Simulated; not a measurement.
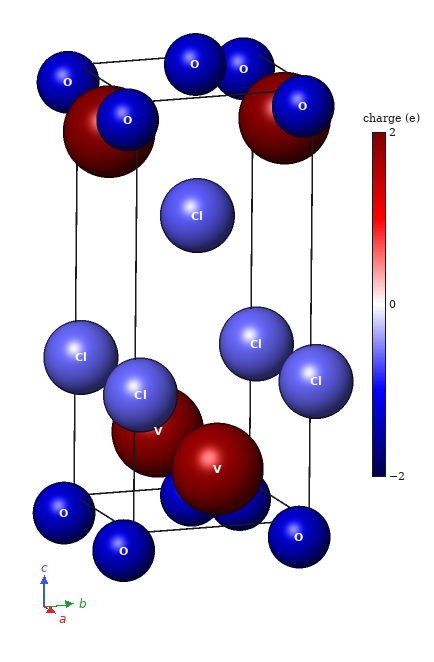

We look at a spheres-only model of the crystal slightly off an axis. The parallelepiped is the simulation cell. The atoms of this VClO cell are coloured by their Bader charge.

Results below were computed with DFT, PAW plane waves, r2SCAN; the settings were a 500 eV plane-wave basis, a 5×6×3 grid in reciprocal space, Gaussian smearing of 0.016 eV, collinear spins. The state is ferromagnetic. The pressure of the cell is 19 GPa.

### What charges do the elements carry?

Most positive: V; most negative: O. Charges: about V +1.8 to +1.9 e; Cl -0.6 e; O -1.2 e.

The structure is a known structure type with the cell strained and the atoms shaken on purpose; no relaxation was done. A calculation with the program used it as input.

At this level of theory the cell isn't at rest (compressed, at 19 GPa and force components up to 5.0 eV/Å), so its distances can differ from those at equilibrium, the more so the softer the solid, and its magnetic state may change on relaxation.

The run behind this (6 atoms in its input) took 3.2 min (wall time) on one thread (processor not recorded). The program was a development build.
